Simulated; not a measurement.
**Ni: single-point calculation**

- system: Ni (Fm-3m, 3 atoms in the cell)
- method: DFT, PBE, PAW with the program's default frozen-core files, scalar-relativistic, spin-polarised

It belongs to a series of runs on one base structure; here: bulk in the slab's orientation, PAW files. Figures and captions count atoms from 1; the log counts them from 0 in places.

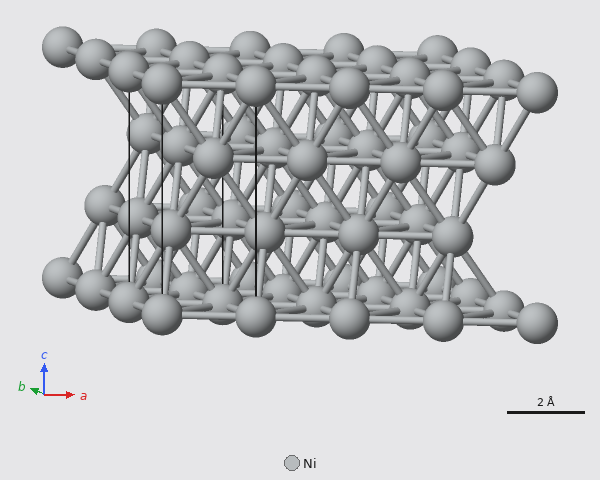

**Figure 1.** The structure as given in the input (ball-and-stick view of the cell of the calculation, repeated 4 × 3 × 1, seen slightly off an axis).

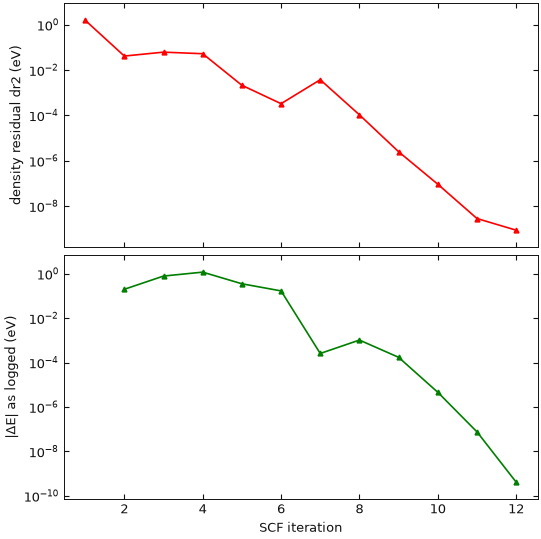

**Figure 2.** Convergence of the self-consistent field: density residual dr2 and size of the energy change against the SCF iteration. The residual comes down, with one marked jump up, by a factor of about 10, at step 7.

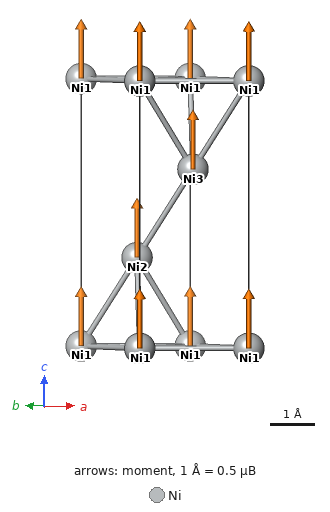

**Figure 3.** Magnetic moments of the sites as orange arrows (ball-and-stick view of the cell of the calculation, seen at an oblique angle; atoms are numbered from 1 in the order of the input); small moments hardly show. The run is collinear, so the axis drawn is arbitrary. Site moments: all 3 Ni atoms (0.68 μB). They are counted near the atoms and needn't add up to the moment of the cell.

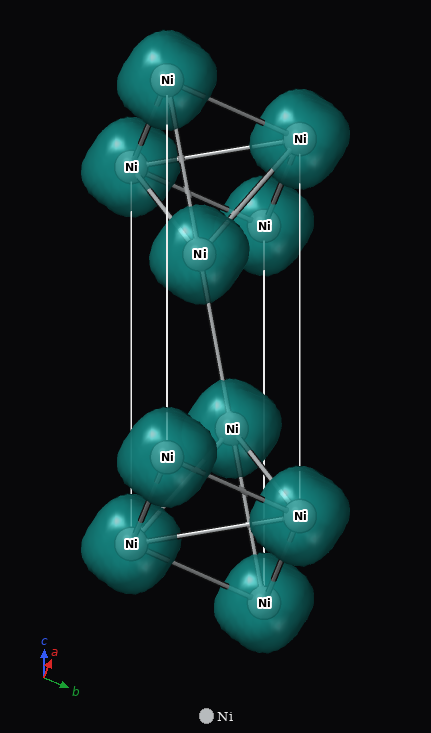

**Figure 4.** Isosurfaces of the spin density at +0.1 (teal) and −0.1 e/Å³ (pink), seen at an oblique angle. Sticks mark near contacts. The outline is the calculation cell. The cell of the calculation (3 atoms) carries 1.9 μB net. Only one sign reaches the isovalue. The plotted fields are those of the smooth pseudo-waves, so they aren't physical inside the PAW spheres.

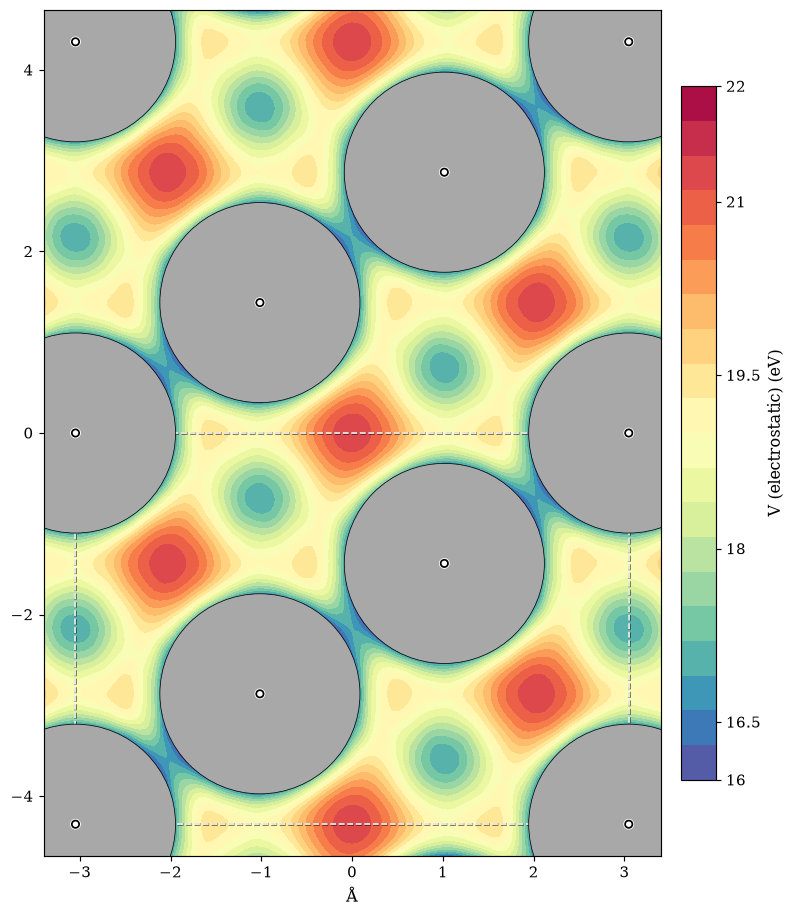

**Figure 5.** Electrostatic potential (local pseudopotential plus Hartree) felt by an electron on the (110) plane of the calculation cell. Circles mark the nuclei in the plane (Ni). Grey discs, where drawn, cover atomic cores. The plane passes through Ni nuclei. Outside the cores the potential energy rises away from the atoms and is highest about 1.7 Å from the nearest atoms; outside the discs it spans about 5 eV, and its zero is arbitrary.

The input that produced these results follows, with the program's output.

## The input
```yaml
crystal:
  lattice:
    - [0.0, 1.7593077394, -1.7593077394]
    - [-1.7593077394, 0.0, 1.7593077394]
    - [3.5186154789, 3.5186154789, 3.5186154789]
  atoms:
    - { symbol: Ni, position: [0.0, 0.0, 0.0], spin: 1.0 }
    - { symbol: Ni, position: [0.333333333, 0.666666667, 0.333333333], spin: 1.0 }
    - { symbol: Ni, position: [0.666666667, 0.333333333, 0.666666667], spin: 1.0 }
magnetization:
  spin_polarized: true
kpoints:
  mp_grid: { grid: [19, 19, 7] }
scf:
  occupations: { method: fermi_dirac, width: 0.05 }
hamiltonian:
  xc: pbe
  pseudopotentials: { kind: paw }
output:
  forces: true
  stress: true
  eigenvalues: true
  write_density: true
  write_potential: true
  elf: true
  volumetric_format: npy
```

Command:
```bash
dft run input.yaml --threads 2 --pin off --max-ram 6144MiB --backend cpu --events-out ev --progress --plain --runs-dir out
```

## Output
```
Engine: dft, aarch64-unknown-linux-gnu
Pseudopotentials: kind: paw
Pseudopotential: Ni, paw, valence charge 18, recommended cutoff 420 eV (normal), Ni.paw
Functional definition: PBE
  parameter kappa = 0.804
  parameter beta = 0.06672455060314922
  exchange = pbe_x(kappa = kappa, mu = beta*pi^2/3)
  correlation = pbe_c(beta = beta)
Crystal: 3 atoms, lattice volume = 32.672 Å³
Basis set: ecut = 420 eV, 591 PW (Γ), exchange–correlation on 36×36×90 points (8 copies of the dense FFT grid, shifted against one another)
Bands: 35, of which v1, the nominal top of the filled ones, is band 27 counted from 1 (26 counted from 0)
Symmetry: 36 space group operations
Space group: Fm-3m (ITA 225), of the structure as read, at distance tolerance 3.2e-5 Å
Magnetic group: BNS 225.116 (UNI 1618), of the structure as read, at distance tolerance 3.2e-5 Å
k-points: 250 of 2527
Non-local potential: Ni, projectors of the file, l = 0: 3, l = 1: 2, l = 2: 3, l = 3: 1
PAW form: soft (Blöchl's): semilocal exchange-correlation on the pseudo side does not see the compensation charge
PAW one-centre angular grid: Ni, 590 points (default); XC on 64 Gauss nodes
Initial density: superposition of atomic densities (chi_scale 0.1, normalization cell)
Starting moments: Σ|m| = 3 μB on 3 of 3 sites
Initial wavefunctions: pseudopotential atomic-orbital guess
Functional: x = pbe(κ = 0.804, μ = 0.2195149727645171), c = pbe(β = 0.06672455060314922)
iter 1 solved again at ethr=2.94e-3 eV; its pass at ethr=3.10e-3 eV (dr2=1.59e0 eV) is discarded
SCF iter   1: F=—  HF=-17516.873632 eV  |F-HF|=—  |Δ(HF+E_count)|=         —  Δρ=5.03e-2 (↑4.09e-2 ↓5.03e-2)  dr2=1.59e0  dr2_m=2.88e-2  M=2.530 μB ∫|m|=2.705 μB  β_m=0.30  ethr=2.94e-3  ⟨swp⟩=1.3  Hψ=79590  notcnv=0
Mixer restart at iter 1: flushing history
preconditioner: auto → Kerker (q_TF=auto, 2.967 Å⁻¹)  [metal: Δε(μ)=0.003 eV  Ē_g=9.929 eV  σ=0.050 eV  W_gap=0.02  n_scr=10 (ndim 8)  ℏωp=35.6 eV  f_vac=0.000  D(μ)=4.64/eV (n_scr^D=68)]
spin=Collinear: Kerker preconditioning applied to the charge; magnetization (m = ρ↑ − ρ↓) channel mixes plain (no charge-response kernel on spin).
SCF iter   2: F=—  HF=-17516.672993 eV  |F-HF|=—  |Δ(HF+E_count)|=   2.01e-1  Δρ=2.01e-2 (↑1.17e-2 ↓2.01e-2)  dr2=4.18e-2  dr2_m=3.34e-2  M=2.345 μB ∫|m|=2.541 μB  β_m=0.29  ethr=2.94e-3  ⟨swp⟩=2.0  Hψ=26792  notcnv=0
SCF iter   3: F=—  HF=-17517.465092 eV  |F-HF|=—  |Δ(HF+E_count)|=   7.92e-1  Δρ=2.16e-2 (↑9.53e-3 ↓2.16e-2)  dr2=6.21e-2  dr2_m=3.45e-2  M=2.269 μB ∫|m|=2.481 μB  β_m=0.24  ethr=7.74e-5  ⟨swp⟩=2.0  Hψ=31339  notcnv=0  defer=812
SCF iter   4: F=—  HF=-17518.654935 eV  |F-HF|=—  |Δ(HF+E_count)|=    1.19e0  Δρ=1.78e-2 (↑4.88e-3 ↓1.78e-2)  dr2=5.30e-2  dr2_m=2.82e-2  M=2.134 μB ∫|m|=2.376 μB  β_m=0.40  ethr=7.74e-5  ⟨swp⟩=2.8  Hψ=35111  notcnv=0  defer=813
SCF iter   5: F=—  HF=-17519.010804 eV  |F-HF|=—  |Δ(HF+E_count)|=   3.56e-1  Δρ=5.95e-3 (↑3.06e-3 ↓5.95e-3)  dr2=2.15e-3  dr2_m=4.98e-3  M=2.062 μB ∫|m|=2.312 μB  β_m=0.80  ethr=7.74e-5  ⟨swp⟩=2.0  Hψ=29217  notcnv=0  defer=849
SCF iter   6: F=—  HF=-17519.181173 eV  |F-HF|=—  |Δ(HF+E_count)|=   1.70e-1  Δρ=1.94e-3 (↑1.94e-3 ↓1.64e-3)  dr2=3.32e-4  dr2_m=8.19e-4  M=1.946 μB ∫|m|=2.220 μB  β_m=0.90  ethr=3.98e-6  ⟨swp⟩=2.1  Hψ=35283  notcnv=0  defer=853
SCF iter   7: F=—  HF=-17519.180914 eV  |F-HF|=—  |Δ(HF+E_count)|=   2.59e-4  Δρ=3.79e-3 (↑9.26e-4 ↓3.79e-3)  dr2=3.78e-3  dr2_m=8.45e-4  M=1.925 μB ∫|m|=2.203 μB  β_m=0.77  ethr=6.15e-7  ⟨swp⟩=2.0  Hψ=35616  notcnv=0  defer=864  recentre
SCF iter   8: F=—  HF=-17519.181959 eV  |F-HF|=—  |Δ(HF+E_count)|=   1.04e-3  Δρ=9.05e-4 (↑7.47e-4 ↓9.05e-4)  dr2=1.07e-4  dr2_m=1.77e-4  M=1.938 μB ∫|m|=2.214 μB  β_m=0.74  ethr=6.15e-7  ⟨swp⟩=2.0  Hψ=34286  notcnv=0  defer=851
SCF iter   9: F=—  HF=-17519.182133 eV  |F-HF|=—  |Δ(HF+E_count)|=   1.74e-4  Δρ=1.52e-4 (↑1.52e-4 ↓1.09e-4)  dr2=2.52e-6  dr2_m=4.01e-6  M=1.935 μB ∫|m|=2.211 μB  β_m=0.87  ethr=1.97e-7  ⟨swp⟩=2.0  Hψ=24596  notcnv=0  defer=851
SCF iter  10: F=—  HF=-17519.182138 eV  |F-HF|=—  |Δ(HF+E_count)|=   4.64e-6  Δρ=2.12e-5 (↑2.12e-5 ↓1.17e-5)  dr2=9.32e-8  dr2_m=4.16e-8  M=1.934 μB ∫|m|=2.210 μB  β_m=0.93  ethr=4.67e-9  ⟨swp⟩=2.0  Hψ=25157  notcnv=0  defer=851
SCF iter  11: F=—  HF=-17519.182138 eV  |F-HF|=—  |Δ(HF+E_count)|=   7.67e-8  Δρ=2.37e-6 (↑2.37e-6 ↓2.08e-6)  dr2=2.86e-9  dr2_m=5.44e-11  M=1.934 μB ∫|m|=2.210 μB  β_m=0.94  ethr=1.73e-10  ⟨swp⟩=2.0  Hψ=25096  notcnv=0  defer=851
SCF iter  12: F=-17519.182138 eV  HF=-17519.182138 eV  |F-HF|=7.02e-10  |Δ(HF+E_count)|=  4.18e-10  Δρ=1.46e-6 (↑6.91e-7 ↓1.46e-6)  dr2=8.73e-10  dr2_m=5.24e-11  M=1.934 μB ∫|m|=2.210 μB  ethr=5.30e-12  ⟨swp⟩=9.6  Hψ=98914  notcnv=0
SCF 1 converged in 12 iterations: F = -17519.182138 eV  dr2 = 8.73e-10
  greatest PAW one-centre occupation: 1.001 electrons in one spin orbital (limit 2), on the Ni atom at site 2 (counted from 0), in its partial waves of l = 1
SCF converged after 12 iterations
Magnetization: 1.9339 μB (27.9669 up, 26.0331 down)
Absolute magnetization: 2.2123 μB (∫|ρ↑−ρ↓|, with the PAW one-centre terms)
Spin contamination: 0.0220 ħ² per cell (⟨S²⟩ above its minimum at these occupations)
Per-site moments (μB) at R_I (Å): [(0.6838596917727526, 1.0263152069970651), (0.6838596917727524, 1.0263152069970651), (0.6838596917727524, 1.0263152069970651)]
Free energy (F): -17519.182138 eV
Harris-Foulkes:  -17519.182138 eV  (|F-HF|=7.02e-10)
Internal energy: -17519.139355 eV  (E = F + TS)
E sigma→0 (E₀):  -17519.160746 eV
Entropy (-TS):   -0.042783 eV (-14.261 meV/atom)
Fermi energy:    18.168975 eV
--- Per-component energies (eV) ---
  E_band       = -854.072763
  E_kinetic    = 846.211518
  E_local      = -10315.730209  (includes V_loc(G=0)·N_el)
  E_nonlocal   = 1906.570714
  E_hartree    = 4305.921299
  E_xc         = -254.381761
  E_vxc        = -328.023752  (∫ρ·V_xc dr)
  E_paw        = -4888.830944  (= ΣΔE_a)
  E_vpaw       = -1574.949282  (= ΣTr[D̂ρ^β])
  E_aug_tail   = 0.001759  (compensation charges beyond the density's cutoff)
  E_ewald      = -9118.901731
  E_smearing   = -0.042783  (= −TS)
  E_closure    = 0.000000  (closes the sum)
  Σ components = -17519.182138   (vs F -17519.182138, Δ=0.00e0)
--- Forces (eV/Å), atoms counted from 1 ---
  atom   1  Ni     0.00000000     0.00000000    -0.00000000
  atom   2  Ni     0.00000000     0.00000000     0.00000000
  atom   3  Ni    -0.00000000     0.00000000     0.00000000
  max |Σ_I F_I| component: 6.66e-29 eV/Å
--- Stress (GPa, compression-positive) ---
        0.111372      -0.035058      -0.035058
       -0.035058       0.111372      -0.035058
       -0.035058      -0.035058       0.111372
  P = ⅓ Tr σ = 0.1114 GPa (1.114 kbar)
--- Band table (eV; the first three rows and the last of 500) ---
  k-point 0 ↑: bands = ["-85.5214", "-85.4964", "-85.4964", "-45.9407", "-45.9407", "-45.8032", "-45.8032", "-45.8032", "-45.8032", "-45.7795", "-45.7795", "-45.7773", "9.0421", "12.4843", "12.4843", "15.6835", "15.6835", "15.6929", "15.6931", "15.6931", "15.8465", "15.8465", "15.8465", "15.8465", "16.8831", "16.8831", "17.2055", "17.2055", "17.2055", "17.2055", "28.5664", "28.5664", "40.9830", "40.9830", "41.6440"]
  k-point 1 ↑: bands = ["-85.5207", "-85.5010", "-85.4925", "-45.9659", "-45.9107", "-45.8069", "-45.8069", "-45.7988", "-45.7988", "-45.7822", "-45.7802", "-45.7802", "9.1310", "11.8253", "12.9359", "15.4181", "15.6696", "15.7133", "15.7133", "15.7882", "15.7882", "15.8996", "15.8996", "16.2528", "16.8744", "16.8744", "17.0498", "17.0498", "17.3556", "17.3556", "26.5898", "30.7434", "40.6091", "41.3800", "41.4178"]
  k-point 2 ↑: bands = ["-85.5185", "-85.5060", "-85.4897", "-45.9840", "-45.8784", "-45.8095", "-45.8095", "-45.7964", "-45.7941", "-45.7941", "-45.7823", "-45.7823", "9.3949", "11.0913", "13.1630", "15.3655", "15.6046", "15.7413", "15.7413", "15.7685", "15.7685", "15.9250", "15.9250", "16.8534", "16.8534", "16.9223", "16.9223", "17.0334", "17.4720", "17.4720", "24.9382", "33.0593", "40.1095", "40.3382", "41.8559"]
  k-point 249 ↓: bands = ["-84.6194", "-84.6191", "-84.6176", "-45.1177", "-45.1161", "-45.1046", "-45.0686", "-45.0520", "-45.0513", "-45.0082", "-45.0000", "-44.9986", "14.9370", "14.9536", "14.9842", "15.1514", "15.1908", "15.3036", "15.8584", "15.9464", "16.0229", "17.2298", "17.2490", "17.3503", "18.2618", "18.3004", "18.3643", "22.5379", "22.8243", "23.9265", "24.9631", "25.1922", "25.3092", "30.3210", "31.7202"]
```

## File rho_z.tsv
```
# z_ang	rho[e/angstrom^3]	rho_spin[e/angstrom^3]
# format = dft-planar-average/11
# lattice	0.000000000	1.759307739	-1.759307739
# lattice	-1.759307739	0.000000000	1.759307739
# lattice	3.518615479	3.518615479	3.518615479
# sites	3
# site	28	0.000000000	0.000000000	0.000000000
# site	28	0.000000000	1.759307739	1.759307739
# site	28	1.759307739	3.518615479	1.759307739
0.000000	4.556928e0	2.047942e-1
0.135432	3.966210e0	1.702234e-1
0.270863	2.682392e0	1.027175e-1
0.406295	1.524515e0	5.055034e-2
0.541726	8.239320e-1	2.109505e-2
0.677158	4.842598e-1	5.489512e-3
0.812589	3.415637e-1	-2.654733e-3
0.948021	2.945722e-1	-5.886454e-3
1.083453	2.945722e-1	-5.886454e-3
1.218884	3.415637e-1	-2.654733e-3
1.354316	4.842598e-1	5.489512e-3
1.489747	8.239320e-1	2.109505e-2
1.625179	1.524515e0	5.055034e-2
1.760610	2.682392e0	1.027175e-1
1.896042	3.966210e0	1.702234e-1
2.031474	4.556928e0	2.047942e-1
2.166905	3.966210e0	1.702234e-1
2.302337	2.682392e0	1.027175e-1
2.437768	1.524515e0	5.055034e-2
2.573200	8.239320e-1	2.109505e-2
2.708631	4.842598e-1	5.489512e-3
2.844063	3.415637e-1	-2.654733e-3
2.979495	2.945722e-1	-5.886454e-3
3.114926	2.945722e-1	-5.886454e-3
3.250358	3.415637e-1	-2.654733e-3
3.385789	4.842598e-1	5.489512e-3
3.521221	8.239320e-1	2.109505e-2
3.656652	1.524515e0	5.055034e-2
3.792084	2.682392e0	1.027175e-1
3.927516	3.966210e0	1.702234e-1
4.062947	4.556928e0	2.047942e-1
4.198379	3.966210e0	1.702234e-1
4.333810	2.682392e0	1.027175e-1
4.469242	1.524515e0	5.055034e-2
4.604673	8.239320e-1	2.109505e-2
4.740105	4.842598e-1	5.489512e-3
4.875537	3.415637e-1	-2.654733e-3
5.010968	2.945722e-1	-5.886454e-3
5.146400	2.945722e-1	-5.886454e-3
5.281831	3.415637e-1	-2.654733e-3
5.417263	4.842598e-1	5.489512e-3
5.552694	8.239320e-1	2.109505e-2
5.688126	1.524515e0	5.055034e-2
5.823558	2.682392e0	1.027175e-1
5.958989	3.966210e0	1.702234e-1
```

## File v_z.tsv
```
# z_ang	v_es[eV]	v_tot_up[eV]	v_tot_dn[eV]
# format = dft-planar-average/11
# xc	pbe
# density_cutoff_ev	1680
# datasets	Ni=:simpson_from_first_knot:soft
# lattice	0.000000000	1.759307739	-1.759307739
# lattice	-1.759307739	0.000000000	1.759307739
# lattice	3.518615479	3.518615479	3.518615479
# sites	3
# site	28	0.000000000	0.000000000	0.000000000
# site	28	0.000000000	1.759307739	1.759307739
# site	28	1.759307739	3.518615479	1.759307739
0.000000	-2.643313e0	-1.739235e1	-1.733217e1
0.135432	-1.761234e0	-1.632788e1	-1.627853e1
0.270863	7.621508e-1	-1.329325e1	-1.326475e1
0.406295	4.538710e0	-8.773847e0	-8.764323e0
0.541726	8.956311e0	-3.482431e0	-3.496523e0
0.677158	1.314724e1	1.588777e0	1.523240e0
0.812589	1.624056e1	5.385505e0	5.241757e0
0.948021	1.768083e1	7.208511e0	7.008164e0
1.083453	1.768083e1	7.208511e0	7.008164e0
1.218884	1.624056e1	5.385505e0	5.241757e0
1.354316	1.314724e1	1.588777e0	1.523240e0
1.489747	8.956311e0	-3.482431e0	-3.496523e0
1.625179	4.538710e0	-8.773847e0	-8.764323e0
1.760610	7.621508e-1	-1.329325e1	-1.326475e1
1.896042	-1.761234e0	-1.632788e1	-1.627853e1
2.031474	-2.643313e0	-1.739235e1	-1.733217e1
2.166905	-1.761234e0	-1.632788e1	-1.627853e1
2.302337	7.621508e-1	-1.329325e1	-1.326475e1
2.437768	4.538710e0	-8.773847e0	-8.764323e0
2.573200	8.956311e0	-3.482431e0	-3.496523e0
2.708631	1.314724e1	1.588777e0	1.523240e0
2.844063	1.624056e1	5.385505e0	5.241757e0
2.979495	1.768083e1	7.208511e0	7.008164e0
3.114926	1.768083e1	7.208511e0	7.008164e0
3.250358	1.624056e1	5.385505e0	5.241757e0
3.385789	1.314724e1	1.588777e0	1.523240e0
3.521221	8.956311e0	-3.482431e0	-3.496523e0
3.656652	4.538710e0	-8.773847e0	-8.764323e0
3.792084	7.621508e-1	-1.329325e1	-1.326475e1
3.927516	-1.761234e0	-1.632788e1	-1.627853e1
4.062947	-2.643313e0	-1.739235e1	-1.733217e1
4.198379	-1.761234e0	-1.632788e1	-1.627853e1
4.333810	7.621508e-1	-1.329325e1	-1.326475e1
4.469242	4.538710e0	-8.773847e0	-8.764323e0
4.604673	8.956311e0	-3.482431e0	-3.496523e0
4.740105	1.314724e1	1.588777e0	1.523240e0
4.875537	1.624056e1	5.385505e0	5.241757e0
5.010968	1.768083e1	7.208511e0	7.008164e0
5.146400	1.768083e1	7.208511e0	7.008164e0
5.281831	1.624056e1	5.385505e0	5.241757e0
5.417263	1.314724e1	1.588777e0	1.523240e0
5.552694	8.956311e0	-3.482431e0	-3.496523e0
5.688126	4.538710e0	-8.773847e0	-8.764323e0
5.823558	7.621508e-1	-1.329325e1	-1.326475e1
5.958989	-1.761234e0	-1.632788e1	-1.627853e1
```

## Summary

```csv
quantity,value
outcome,converged
space group (tolerance 0.01 Å),Fm-3m (225)
electrons treated,54
free energy,−17519.1821 eV
Fermi energy,18.169 eV
net moment of the cell,1.93 μB
integrated absolute moment,2.21 μB
pressure,0.11 GPa
largest force (length of the vector),under 0.001 eV/Å
hardware,"2 threads of Arm Neoverse V2, 24 GiB of memory available, shared host"
wall time,25 s (CPU time 49 s)
peak memory,0.7 GiB
```
